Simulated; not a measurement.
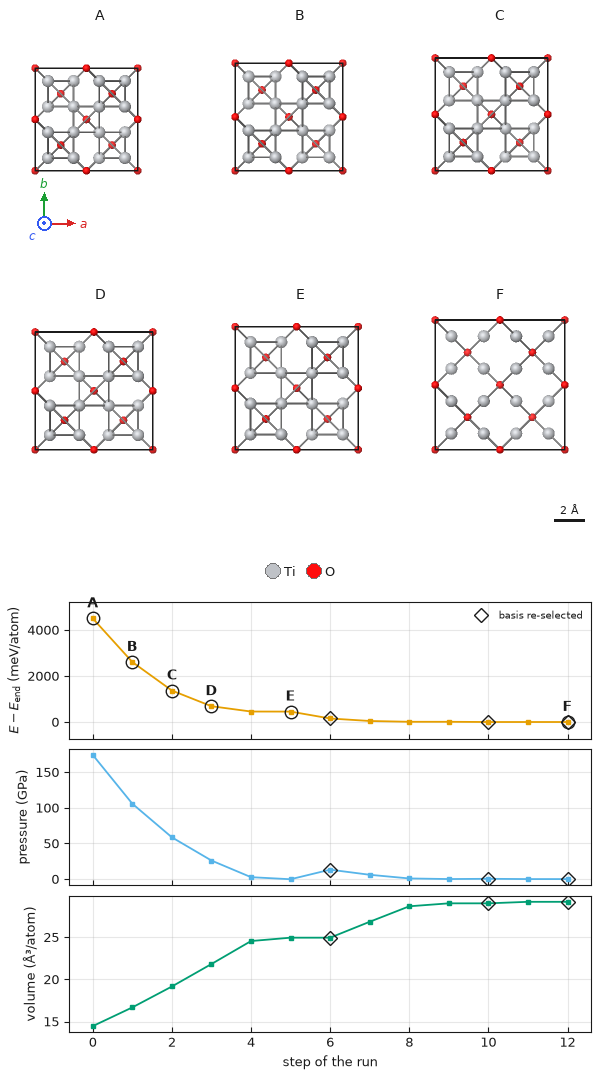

Frames of a relaxation of solid Ti2O (built on the beta-cristobalite_227 type) (coarse preliminary run), marked on the history of the run. Style: ball-and-stick. Shown: the conventional cell (4 times the calculation's cell), along the c axis. Lengths and directions refer to the drawn axes.

Case: anti-beta-cristobalite type (Fd-3m, No. 227).

All numbers below come from an electronic-structure code, DFT PBE, scalar-relativistic, plane waves, PAW.

The input:
```yaml
crystal:
  lattice:
    - [0.0, 3.5134035966, 3.5134035966]
    - [3.5134035966, 0.0, 3.5134035966]
    - [3.5134035966, 3.5134035966, 0.0]
  atoms:
    - { symbol: Ti, position: [0.625, 0.625, 0.625] }
    - { symbol: Ti, position: [0.125, 0.625, 0.625] }
    - { symbol: Ti, position: [0.625, 0.625, 0.125] }
    - { symbol: Ti, position: [0.625, 0.125, 0.625] }
    - { symbol: O, position: [0.5, 0.5, 0.5] }
    - { symbol: O, position: [0.75, 0.75, 0.75] }
basis:
  ecutwfc: 420
kpoints:
  mp_grid: { grid: [4, 4, 4] }
hamiltonian:
  xc: pbe
scf:
  occupations: { method: gaussian, width: 0.1 }
  lower_state_search: "off"
output:
  forces: true
  stress: true
  eigenvalues: true
relax:
  adjacent_minimum: "off"
  f_tol: 0.04
  max_steps: 70
  cell: { stress_tol: 0.4 }
```

Command:
```bash
dft run input.yaml --threads 1 --pin off --max-ram 2560MiB --backend cpu --events-out ev --progress --plain --runs-dir out
```

Describe the path.

After 9 accepted moves (12 points after the start) the energy has fallen by 4501 meV per atom. All forces vanish by symmetry, so only the cell relaxes. The pressure goes from 174.17 to 0.03 GPa. At 3 points the geometry stayed and the basis and grid were re-selected for the new cell (energy shift of 300 meV per atom at most each time). No atom moves by more than 0.005 Å relative to the cell. The volume changes by +102.0 %, with a = b = c 7.027 → 8.882 Å (+26.4 %). Some distances before and after: Ti1–Ti2 2.484 → 3.140 Å, Ti1–O5 1.521 → 1.923 Å. The space group stays Fd-3m (No. 227). Energy changes below include the shifts from bases selected anew. From step 0 to 1: volume +15.3 %, energy −1895 meV per atom. From step 1 to 2: volume +14.9 %, energy −1239 meV per atom. From step 2 to 3: volume +13.9 %, energy −681 meV per atom. From step 3 to 5: volume +14.3 %, energy −233 meV per atom. From step 5 to 12: volume +17.0 %, energy −453 meV per atom.

The PBE cell relaxation behind this (6 atoms in its input) took 38 s of wall time on one thread of Arm Neoverse V2, with a peak memory of 0.42 GiB. The host was shared, and the program was a development build.
